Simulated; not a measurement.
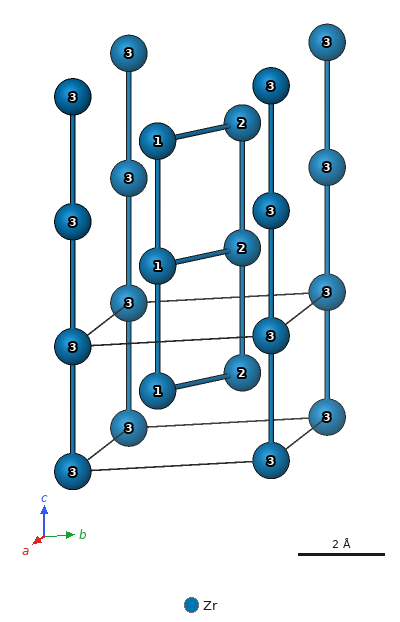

*The structure as given in the input (ball-and-stick view of the cell of the calculation, repeated 1 × 1 × 3, seen slightly off an axis; atoms are numbered from 1 in the order of the input).*

**Geometry relaxation, with input and output: Zr (part 1 of 2)**

System: Zr (P6/mmm, 3 atoms in the cell).
Method: DFT PBE, scalar-relativistic, plane waves, PAW, no spin polarisation.

The structure was built on a prototype by a generator; it need not be a known phase. Figures and captions count atoms from 1; the log counts them from 0 in places.

**What the program printed**
```
Engine: dft, x86_64-unknown-linux-gnu
Pseudopotentials: kind: paw
Pseudopotential: Zr, paw, valence charge 12, recommended cutoff 420 eV (normal), Zr.paw
Functional definition: PBE
  parameter kappa = 0.804
  parameter beta = 0.06672455060314922
  exchange = pbe_x(kappa = kappa, mu = beta*pi^2/3)
  correlation = pbe_c(beta = beta)
Crystal: 3 atoms, lattice volume = 60.297 Å³
Basis set: ecut = 420 eV, 1163 PW (Γ), exchange–correlation on 72×72×48 points (8 copies of the dense FFT grid, shifted against one another)
Bands: 22, of which v1, the nominal top of the filled ones, is band 18 counted from 1 (17 counted from 0)
Symmetry: 24 space group operations
Space group: P6/mmm (ITA 191), of the structure as read, at distance tolerance 3.9e-5 Å
k-points: 152 of 2016
Non-local potential: Zr, projectors of the file, l = 0: 3, l = 1: 2, l = 2: 2, l = 3: 2
PAW form: soft (Blöchl's): semilocal exchange-correlation on the pseudo side does not see the compensation charge
PAW one-centre angular grid: Zr, 590 points (default); XC on 64 Gauss nodes
Initial density: superposition of atomic densities (neutral atoms: chi_scale 0, normalization atom), corrected by the library's trained network
Initial wavefunctions: pseudopotential atomic-orbital guess
Functional: x = pbe(κ = 0.804, μ = 0.2195149727645171), c = pbe(β = 0.06672455060314922)
SCF iter   1: F=—  HF=-12551.138920 eV  |F-HF|=—  |Δ(HF+E_count)|=         —  Δρ=8.79e-3  dr2=1.16e-1  ethr=1.77e-3  ⟨swp⟩=4.1  Hψ=12038  notcnv=0
preconditioner: auto → none  [metal: Δε(μ)=0.007 eV  Ē_g=2.975 eV  σ=0.100 eV  W_gap=0.02  n_scr=8 (ndim 8)  ℏωp=16.6 eV  f_vac=0.000  D(μ)=2.48/eV (n_scr^D=26)  sad-step TF]
SCF iter   2: F=—  HF=-12551.131411 eV  |F-HF|=—  |Δ(HF+E_count)|=   7.51e-3  Δρ=6.27e-3  dr2=6.29e-2  ethr=3.22e-4  ⟨swp⟩=1.0  Hψ=4560  notcnv=0
SCF iter   3: F=—  HF=-12551.122147 eV  |F-HF|=—  |Δ(HF+E_count)|=   9.26e-3  Δρ=1.02e-3  dr2=5.52e-4  ethr=1.75e-4  ⟨swp⟩=2.0  Hψ=4339  notcnv=0
SCF iter   4: F=—  HF=-12551.122181 eV  |F-HF|=—  |Δ(HF+E_count)|=   3.39e-5  Δρ=3.26e-4  dr2=1.54e-4  ethr=1.53e-6  ⟨swp⟩=2.1  Hψ=4895  notcnv=0
SCF iter   5: F=—  HF=-12551.122157 eV  |F-HF|=—  |Δ(HF+E_count)|=   2.43e-5  Δρ=9.48e-5  dr2=7.58e-6  ethr=4.29e-7  ⟨swp⟩=1.8  Hψ=3671  notcnv=0
SCF iter   6: F=—  HF=-12551.122149 eV  |F-HF|=—  |Δ(HF+E_count)|=   7.86e-6  Δρ=2.30e-5  dr2=5.34e-7  ethr=2.11e-8  ⟨swp⟩=2.9  Hψ=6018  notcnv=0
SCF iter   7: F=-12551.122149 eV  HF=-12551.122149 eV  |F-HF|=3.00e-9  |Δ(HF+E_count)|=   4.71e-8  Δρ=6.17e-6  dr2=9.83e-9  ethr=2.78e-10  ⟨swp⟩=7.4  Hψ=19645  notcnv=0
the search or the solves at the SCF's close seem to have found levels that the self-consistency loop had missed (the run counts 5). By its estimate they hold 7.09e-10 electrons. The energies and the density leave them out; if the run goes on with those levels, later outputs use occupations computed again with them
SCF 1 converged in 7 iterations: F = -12551.122149 eV  dr2 = 9.83e-9
  greatest PAW one-centre occupation: 0.996 electrons in one spin orbital (limit 2), on the Zr atom at site 1 (counted from 0), in its partial waves of l = 0
relax step   1: F+E_penalty+E_count = -12551.12214868 eV  Δ(F+E_penalty+E_count) = +0.000e0 eV  max|allowed force component| = 1.110e-16 eV/Å  Δτ_max = 0.0000 Å  P = +17.025 GPa  Ω = 60.297 Å³  (7 SCF iters, dr2 threshold 1.00e-7 eV, accepted)
Crystal: 3 atoms, lattice volume = 60.240 Å³
Basis set: ecut = 420 eV, 1161 PW (Γ), exchange–correlation on 72×72×48 points (8 copies of the dense FFT grid, shifted against one another)
Initial density: handed on by an earlier stage of this run
Initial wavefunctions: those handed on with the density
iter 1 solved again at ethr=1.94e-6 eV; its pass at ethr=3.10e-3 eV (dr2=6.97e-4 eV) is discarded
SCF iter   1: F=—  HF=-12551.116207 eV  |F-HF|=—  |Δ(HF+E_count)|=         —  Δρ=7.92e-4  dr2=6.89e-4  ethr=1.94e-6  ⟨swp⟩=1.3  Hψ=18384  notcnv=0
preconditioner: auto → none  [metal: Δε(μ)=0.010 eV  Ē_g=2.964 eV  σ=0.100 eV  W_gap=0.03  n_scr=8 (ndim 8)  ℏωp=16.6 eV  f_vac=0.000  D(μ)=2.73/eV (n_scr^D=26)]
SCF iter   2: F=—  HF=-12551.116066 eV  |F-HF|=—  |Δ(HF+E_count)|=   1.41e-4  Δρ=2.45e-4  dr2=2.83e-5  ethr=1.91e-6  ⟨swp⟩=2.0  Hψ=3966  notcnv=0
SCF iter   3: F=—  HF=-12551.116055 eV  |F-HF|=—  |Δ(HF+E_count)|=   1.19e-5  Δρ=7.42e-5  dr2=2.32e-6  ethr=7.87e-8  ⟨swp⟩=2.1  Hψ=4160  notcnv=0
iter 4 did not close the SCF: its close was put off for the readings that it lacked (scf_convergence_deferred on its scf_iter line)
SCF iter   4: F=-12551.116055 eV  HF=-12551.116054 eV  |F-HF|=2.97e-8  |Δ(HF+E_count)|=   5.41e-8  Δρ=2.34e-5  dr2=1.13e-7  ethr=6.45e-9  ⟨swp⟩=1.9  Hψ=3973  notcnv=0
iter 5 did not close the SCF: its close was put off for the readings that it lacked (scf_convergence_deferred on its scf_iter line)
SCF iter   5: F=-12551.116055 eV  HF=-12551.116055 eV  |F-HF|=9.13e-10  |Δ(HF+E_count)|=   4.11e-8  Δρ=2.44e-6  dr2=1.54e-9  ethr=3.15e-10  ⟨swp⟩=2.5  Hψ=5333  notcnv=0
SCF iter   6: F=-12551.116055 eV  HF=-12551.116055 eV  |F-HF|=1.82e-11  |Δ(HF+E_count)|=   1.01e-9  Δρ=2.25e-7  dr2=3.10e-11  ethr=4.27e-12  ⟨swp⟩=4.3  Hψ=18351  notcnv=0
SCF 2 converged in 6 iterations: F = -12551.116055 eV  dr2 = 3.10e-11
relax step   2: F+E_penalty+E_count = -12551.11605454 eV  Δ(F+E_penalty+E_count) = +6.094e-3 eV  max|allowed force component| = 1.480e-16 eV/Å  Δτ_max = 0.0000 Å  P = +17.154 GPa  Ω = 60.240 Å³  energy of the carried Pulay correction = +7.116e-6 eV  (6 SCF iters, dr2 threshold 3.00e-7 eV, rejected (line search))
Crystal: 3 atoms, lattice volume = 60.313 Å³
iter 1 solved again at ethr=3.83e-7 eV; its pass at ethr=3.10e-3 eV (dr2=1.38e-4 eV) is discarded
SCF iter   1: F=—  HF=-12551.124405 eV  |F-HF|=—  |Δ(HF+E_count)|=         —  Δρ=4.07e-4  dr2=1.78e-4  ethr=3.83e-7  ⟨swp⟩=2.1  Hψ=18053  notcnv=0
preconditioner: auto → none  [metal: Δε(μ)=0.004 eV  Ē_g=2.964 eV  σ=0.100 eV  W_gap=0.01  n_scr=8 (ndim 8)  ℏωp=16.6 eV  f_vac=0.000  D(μ)=2.69/eV (n_scr^D=26)]
SCF iter   2: F=—  HF=-12551.124368 eV  |F-HF|=—  |Δ(HF+E_count)|=   3.72e-5  Δρ=1.26e-4  dr2=6.99e-6  ethr=3.83e-7  ⟨swp⟩=2.0  Hψ=4171  notcnv=0
SCF iter   3: F=—  HF=-12551.124361 eV  |F-HF|=—  |Δ(HF+E_count)|=   6.98e-6  Δρ=3.84e-5  dr2=6.04e-7  ethr=1.94e-8  ⟨swp⟩=2.0  Hψ=4072  notcnv=0
SCF iter   4: F=—  HF=-12551.124361 eV  |F-HF|=—  |Δ(HF+E_count)|=   4.13e-7  Δρ=1.12e-5  dr2=3.14e-8  ethr=1.68e-9  ⟨swp⟩=2.0  Hψ=4251  notcnv=0
SCF iter   5: F=—  HF=-12551.124361 eV  |F-HF|=—  |Δ(HF+E_count)|=   7.75e-9  Δρ=1.31e-6  dr2=6.09e-10  ethr=8.72e-11  ⟨swp⟩=2.2  Hψ=5924  notcnv=0
SCF iter   6: F=—  HF=-12551.124361 eV  |F-HF|=—  |Δ(HF+E_count)|=  1.67e-10  Δρ=1.71e-7  dr2=1.29e-11  ethr=1.69e-12  ⟨swp⟩=2.7  Hψ=6143  notcnv=0
SCF iter   7: F=-12551.124361 eV  HF=-12551.124361 eV  |F-HF|=5.46e-12  |Δ(HF+E_count)|=  3.64e-12  Δρ=2.43e-8  dr2=2.63e-13  ethr=1.00e-12  ⟨swp⟩=4.9  Hψ=12909  notcnv=0
SCF 3 converged in 7 iterations: F = -12551.124361 eV  dr2 = 2.63e-13
relax step   3: F+E_penalty+E_count = -12551.12436054 eV  Δ(F+E_penalty+E_count) = -2.212e-3 eV  max|allowed force component| = 1.110e-16 eV/Å  Δτ_max = 0.0000 Å  P = +16.977 GPa  Ω = 60.313 Å³  energy of the carried Pulay correction = -3.613e-6 eV  (7 SCF iters, accepted)
Crystal: 3 atoms, lattice volume = 60.301 Å³
iter 1 solved again at ethr=5.09e-11 eV; its pass at ethr=3.10e-3 eV (dr2=1.83e-8 eV) is discarded
SCF iter   1: F=—  HF=-12551.123128 eV  |F-HF|=—  |Δ(HF+E_count)|=         —  Δρ=5.98e-6  dr2=1.88e-8  ethr=5.09e-11  ⟨swp⟩=2.0  Hψ=18531  notcnv=0
preconditioner: auto → none  [metal: Δε(μ)=0.004 eV  Ē_g=2.965 eV  σ=0.100 eV  W_gap=0.01  n_scr=8 (ndim 8)  ℏωp=16.6 eV  f_vac=0.000  D(μ)=2.70/eV (n_scr^D=26)]
SCF iter   2: F=—  HF=-12551.123121 eV  |F-HF|=—  |Δ(HF+E_count)|=   6.24e-6  Δρ=2.18e-6  dr2=1.84e-9  ethr=5.09e-11  ⟨swp⟩=2.7  Hψ=5740  notcnv=0
iter 3 did not close the SCF: its close was put off for the readings that it lacked (scf_convergence_deferred on its scf_iter line)
SCF iter   3: F=-12551.123121 eV  HF=-12551.123121 eV  |F-HF|=5.09e-11  |Δ(HF+E_count)|=  3.53e-10  Δρ=3.92e-7  dr2=3.30e-11  ethr=5.11e-12  ⟨swp⟩=2.5  Hψ=5405  notcnv=0
iter 4 did not close the SCF: its close was put off for the readings that it lacked (scf_convergence_deferred on its scf_iter line)
SCF iter   4: F=-12551.123121 eV  HF=-12551.123121 eV  |F-HF|=1.82e-12  |Δ(HF+E_count)|=  4.91e-11  Δρ=5.42e-8  dr2=1.39e-12  ethr=1.00e-12  ⟨swp⟩=1.0  Hψ=3344  notcnv=0
iter 5 did not close the SCF: its close was put off for the readings that it lacked (scf_convergence_deferred on its scf_iter line)
SCF iter   5: F=-12551.123121 eV  HF=-12551.123121 eV  |F-HF|=3.64e-12  |Δ(HF+E_count)|=  1.82e-12  Δρ=1.63e-8  dr2=4.28e-13  ethr=1.00e-12  ⟨swp⟩=1.0  Hψ=3344  notcnv=0
iter 6 did not close the SCF: its close was put off for the readings that it lacked (scf_convergence_deferred on its scf_iter line)
SCF iter   6: F=-12551.123121 eV  HF=-12551.123121 eV  |F-HF|=0.00e0  |Δ(HF+E_count)|=  3.64e-12  Δρ=4.42e-9  dr2=4.74e-15  ethr=1.00e-12  ⟨swp⟩=1.0  Hψ=3344  notcnv=0
SCF iter   7: F=-12551.123121 eV  HF=-12551.123121 eV  |F-HF|=1.82e-12  |Δ(HF+E_count)|=    0.00e0  Δρ=7.79e-10  dr2=4.13e-16  ethr=1.00e-12  ⟨swp⟩=2.2  Hψ=10069  notcnv=0
SCF 4 converged in 7 iterations: F = -12551.123121 eV  dr2 = 4.13e-16
relax step   4: F+E_penalty+E_count = -12551.12312131 eV  Δ(F+E_penalty+E_count) = +1.239e-3 eV  max|allowed force component| = 7.401e-17 eV/Å  Δτ_max = 0.0000 Å  P = +17.007 GPa  Ω = 60.301 Å³  energy of the carried Pulay correction = -1.720e-6 eV  (7 SCF iters, accepted)
Initial wavefunctions: pseudopotential atomic-orbital guess (no wavefunctions were taken with the density)
iter 1 solved again at ethr=3.20e-8 eV; its pass at ethr=3.10e-3 eV (dr2=1.15e-5 eV) is discarded
SCF iter   1: F=—  HF=-12551.123130 eV  |F-HF|=—  |Δ(HF+E_count)|=         —  Δρ=4.81e-6  dr2=1.33e-9  ethr=3.20e-8  ⟨swp⟩=3.0  Hψ=22824  notcnv=0
SCF iter   2: F=—  HF=-12551.123124 eV  |F-HF|=—  |Δ(HF+E_count)|=   5.98e-6  Δρ=2.36e-6  dr2=2.90e-10  ethr=3.71e-12  ⟨swp⟩=3.0  Hψ=6838  notcnv=0
SCF iter   3: F=—  HF=-12551.123124 eV  |F-HF|=—  |Δ(HF+E_count)|=   2.23e-9  Δρ=1.92e-7  dr2=9.94e-12  ethr=1.00e-12  ⟨swp⟩=2.3  Hψ=5756  notcnv=0
iter 4 did not close the SCF: its close was put off for the readings that it lacked (scf_convergence_deferred on its scf_iter line)
SCF iter   4: F=-12551.123124 eV  HF=-12551.123124 eV  |F-HF|=0.00e0  |Δ(HF+E_count)|=  7.28e-12  Δρ=5.51e-8  dr2=1.42e-12  ethr=1.00e-12  ⟨swp⟩=1.0  Hψ=3344  notcnv=0
iter 5 did not close the SCF: its close was put off for the readings that it lacked (scf_convergence_deferred on its scf_iter line)
SCF iter   5: F=-12551.123124 eV  HF=-12551.123124 eV  |F-HF|=7.28e-12  |Δ(HF+E_count)|=  3.64e-12  Δρ=1.47e-8  dr2=3.23e-14  ethr=1.00e-12  ⟨swp⟩=1.0  Hψ=3344  notcnv=0
iter 6 did not close the SCF: its close was put off for the readings that it lacked (scf_convergence_deferred on its scf_iter line)
SCF iter   6: F=-12551.123124 eV  HF=-12551.123124 eV  |F-HF|=3.64e-12  |Δ(HF+E_count)|=  3.64e-12  Δρ=3.13e-9  dr2=4.09e-15  ethr=1.00e-12  ⟨swp⟩=1.0  Hψ=3344  notcnv=0
iter 7 did not close the SCF: its close was put off for the readings that it lacked (scf_convergence_deferred on its scf_iter line)
SCF iter   7: F=-12551.123124 eV  HF=-12551.123124 eV  |F-HF|=0.00e0  |Δ(HF+E_count)|=    0.00e0  Δρ=3.63e-10  dr2=2.81e-17  ethr=1.00e-12  ⟨swp⟩=1.0  Hψ=3344  notcnv=0
SCF iter   8: F=-12551.123124 eV  HF=-12551.123124 eV  |F-HF|=0.00e0  |Δ(HF+E_count)|=    0.00e0  Δρ=8.86e-11  dr2=4.79e-18  ethr=1.00e-12  ⟨swp⟩=2.0  Hψ=7756  notcnv=0
SCF 5 converged in 8 iterations: F = -12551.123124 eV  dr2 = 4.79e-18
relax step   5: F+E_penalty+E_count = -12551.12312374 eV  Δ(F+E_penalty+E_count) = -2.435e-6 eV  max|allowed force component| = 1.110e-16 eV/Å  Δτ_max = 0.0000 Å  P = +17.007 GPa  Ω = 60.301 Å³  stress off target by 6.79e-3 GPa  SCF on the basis re-selected at this cell (its energy is not comparable with the rows above)  (8 SCF iters)
```

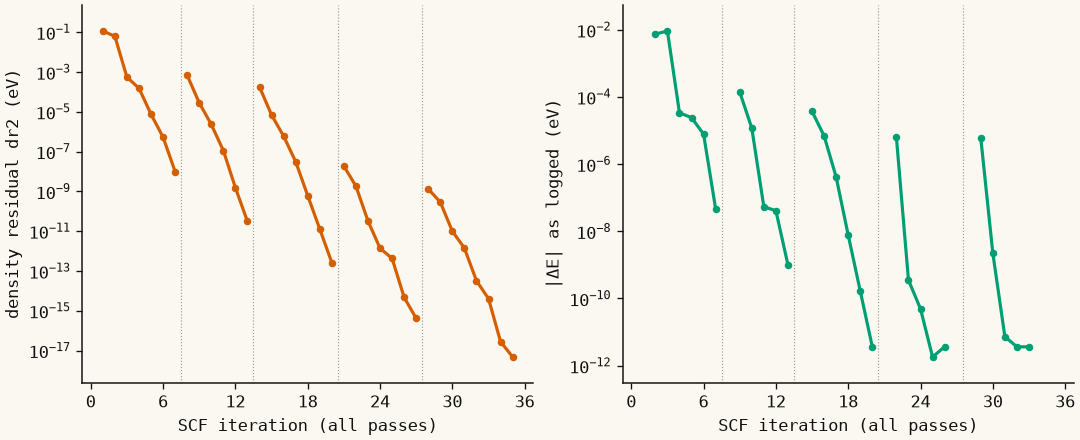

*Convergence of the self-consistent field: density residual dr2 and size of the energy change against the SCF iteration. The dotted lines part the SCF passes of the relaxation: geometry steps, rejected trials and re-solves on a re-selected basis.*

The 5 passes take 6 to 8 iterations each, 35 in all.

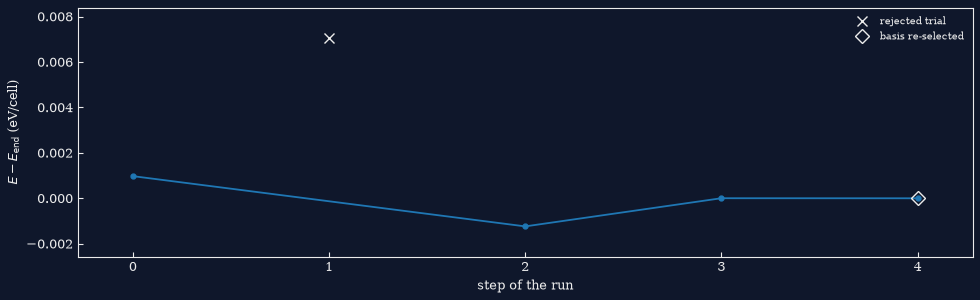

*Progress of the relaxation, step by step (the first geometry is step 0 here and step 1 in the log).*

No atom moves by more than 0.005 Å relative to the cell. Among the contacts that change: Zr1–Zr1 3.012 → 3.003 Å, Zr1–Zr2 2.776 → 2.780 Å. The space group stays P6/mmm (No. 191). After 3 geometry steps the energy has fallen by 1.0 meV per cell of the calculation. With the target pressure of 17 GPa, the enthalpy E + pV changes by −0.5 meV per cell of the calculation. All forces vanish by symmetry, so only the cell relaxes. Pressure: 17.02 GPa at the start and 17.01 GPa at the end. The line search rejected the trial step at point 1 (counted from 0) and went back. A last SCF at the same geometry on a re-selected plane-wave basis shifts the energy by next to nothing (0.0 meV per cell of the calculation). (Atoms are counted from 1 in the order of the input.)

Timing: the PBE cell relaxation behind this (3 atoms in its input) needed 2.2 min (wall time) on one thread of Intel Xeon at 2.5 GHz (Skylake/Cascade Lake), with a peak memory of 0.49 GiB. The command was `dft run input.yaml --threads 1 --pin off --max-ram 2560MiB --backend cpu --events-out ev --progress --plain --runs-dir out`. The host was shared with other jobs. The program was a development build.
